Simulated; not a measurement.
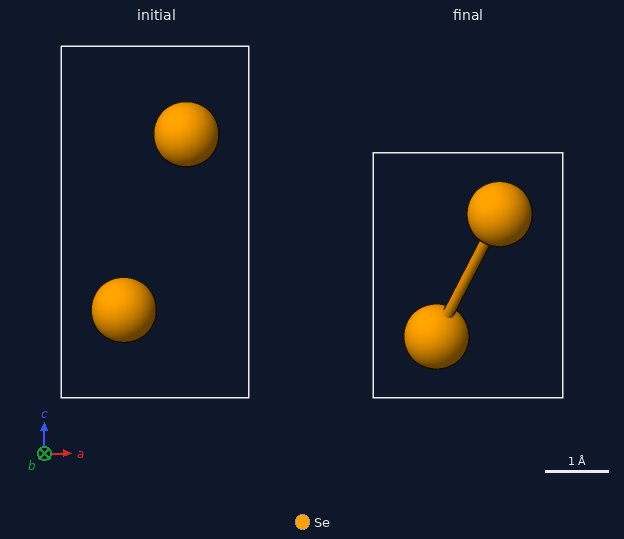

The structure of a crystal of Se (built on the hcp_194 type) (coarse preliminary run) before (left) and after (right) a relaxation, at one scale.

Style: ball-and-stick. Shown: the cell of the calculation, along the b axis.

Case: hcp type (P6_3/mmc, No. 194).

Theory: DFT PBEsol, scalar-relativistic, plane waves, PAW. Set-up: plane-wave cutoff 420 eV; k-point mesh 6 × 6 × 4; occupations gaussian; smearing width 0.1 eV; no spin polarisation; cell and atoms relaxed; force threshold 0.04 eV/Å; at most 70 steps.

Summarise the run.

Answer. No atom moves by more than 0.005 Å relative to the cell. The volume changes by −28.9 %, with a = b 3.447 → 3.482 Å (+1.0 %), c 5.594 → 3.899 Å (−30.3 %). Near-neighbour distances that change, for instance: Se–Se 3.433 → 2.800 Å. New near contacts form: Se–Se (3.43 → 2.80 Å). The space group stays P6_3/mmc (No. 194). Over 9 accepted moves (11 points after the start) the energy falls by 875 meV per atom. All forces vanish by symmetry, so only the cell relaxes. The pressure goes from −12.90 to 0.29 GPa. The line search rejected the trial step at point 8 of the run, counted from 0. The SCF was repeated once at an unchanged geometry on a basis and grid sized afresh for the cell, which shifted the energy by 0.4 meV per atom at most. The run took roughly 7 core-seconds on a shared host.
